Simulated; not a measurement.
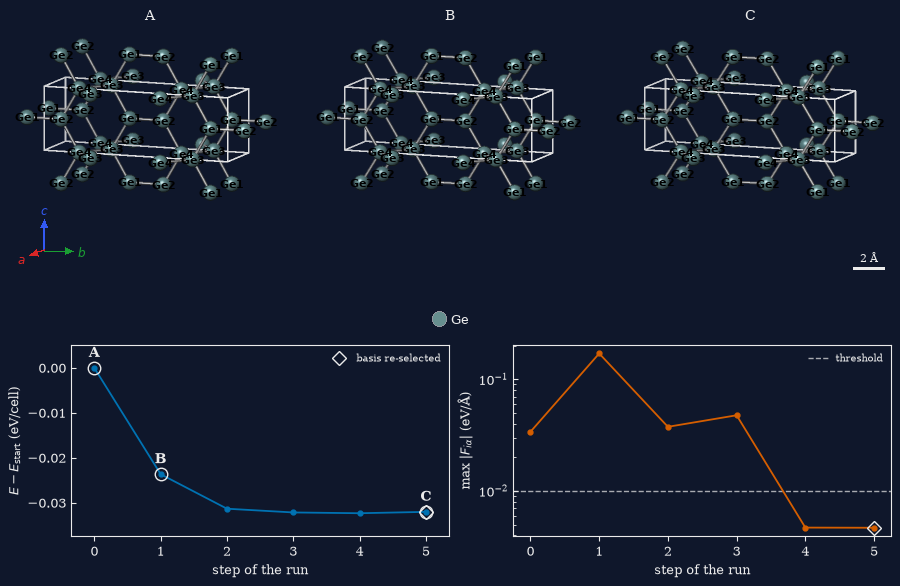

Frames of a relaxation of a crystal of Ge (a generated structure, set up in Cmmm), marked on the history of the run. Style: ball-and-stick. Shown: the conventional cell (2 times the calculation's cell), slightly off an axis. Lengths and directions refer to the drawn axes.

Computed with DFT PBE, scalar-relativistic, plane waves, PAW. (plane-wave cutoff 420 eV; k-point mesh 12 × 12 × 12; occupations gaussian; smearing width 0.1 eV; no spin polarisation; cell and atoms relaxed; force threshold 0.01 eV/Å; at most 80 steps)

**What happens along the run?**

The largest moves relative to the cell, 0.020 Å, are those of Ge1 and Ge2. Ge1 goes along +b. The drawn cell changes as follows: a 3.875 → 3.743 Å (−3.4 %), b 12.919 → 13.382 Å (+3.6 %), c 4.259 → 4.154 Å (−2.5 %); the volume changes by −2.4 %. Some distances before and after: Ge1–Ge2 2.393 → 2.438 Å, Ge3–Ge4 2.475 → 2.456 Å, Ge1–Ge3 2.476 → 2.467 Å. Among the angles between lasting bonds that change: Ge3–Ge1–Ge3 118.6° → 114.7°, Ge4–Ge3–Ge4 103.0° → 99.3°. The space group stays Cmmm (No. 65). The energy falls by 32.0 meV per cell of the calculation in 4 accepted moves (5 points after the start). The largest force component goes from 0.034 to 0.0047 eV/Å. The pressure goes from −0.29 to 0.01 GPa. At 1 point the geometry stayed and the basis and grid were re-selected for the new cell (energy shift of 0.3 meV per cell of the calculation at most each time). Energy changes below include the shifts from bases selected anew. From step 0 to 1: Ge atoms move most (0.02 Å), volume −1.3 %, energy −23.6 meV per cell of the calculation. From step 1 to 5: volume −1.1 %, energy −8.4 meV per cell of the calculation.

Time and hardware: the PBE cell relaxation behind this (4 atoms in its input) needed 7 min (wall time) on one thread of Arm Neoverse V1, with a peak memory of 0.97 GiB. Command: `dft run input.yaml --threads 1 --pin off --max-ram 2560MiB --backend cpu --events-out ev --progress --plain --runs-dir out`. The host was shared, and the program was a development build.
